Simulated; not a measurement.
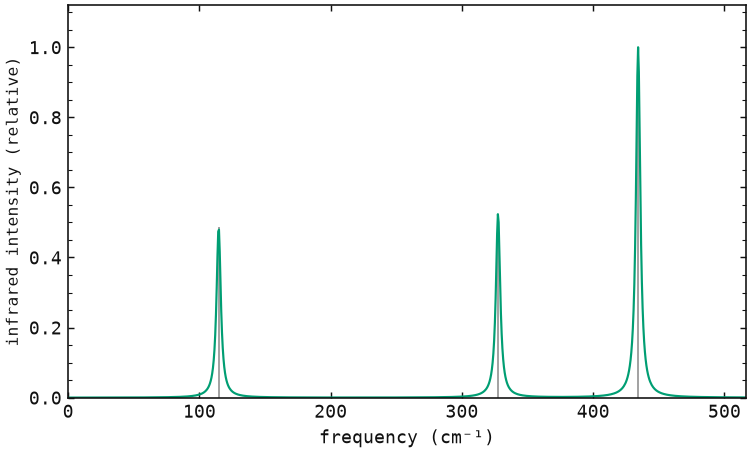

Infrared spectrum of the zone-centre phonons for ZrO₂, space group P4_2/nmc (No. 137) (cell built by us, not taken from a database). Lines are broadened by Lorentzians of 4 cm⁻¹ full width; the spectrum is scaled to its strongest line. These are zero-field (TO) frequencies; inactive modes don't show.

The strongest infrared line is at 434.2 cm⁻¹, followed by 327.5 (53 % of it) and 114.6 (49 % of it).

Computed with an electronic-structure code: perturbation theory at the zone centre of a relaxed insulator, optical modes (intensities summed over a level), dielectric tensors and Born charges, a negative frequency is imaginary, spin-unpolarised plane waves. Level: PBEsol.

```
            setting   value
periodic directions       3
         potentials     PAW
        wave cutoff  420 eV
             k mesh   6×6×4
```

The given structure:
```yaml
crystal:
  lattice:
    - [3.58449, 0.00000, 0.00000]
    - [0.00000, 3.58449, 0.00000]
    - [0.00000, 0.00000, 5.17720]
  atoms:
    - { symbol: Zr, position: [0.50000, 0.50000, 0.50000] }
    - { symbol: Zr, position: [0.00000, 0.00000, 0.00000] }
    - { symbol: O, position: [0.00000, 0.50000, 0.70148] }
    - { symbol: O, position: [0.50000, 0.00000, 0.79852] }
    - { symbol: O, position: [0.50000, 0.00000, 0.29852] }
    - { symbol: O, position: [0.00000, 0.50000, 0.20148] }
```

Caveats: empty bands loosely converged; reference bands not vouched for.

Timing: the PBEsol phonon run behind this took 2.1 min (wall time) on one NVIDIA H100 GPU, with 2 threads of AMD EPYC 7R13 (Zen 3). The host was shared, so the time is rough. The program was a development build.
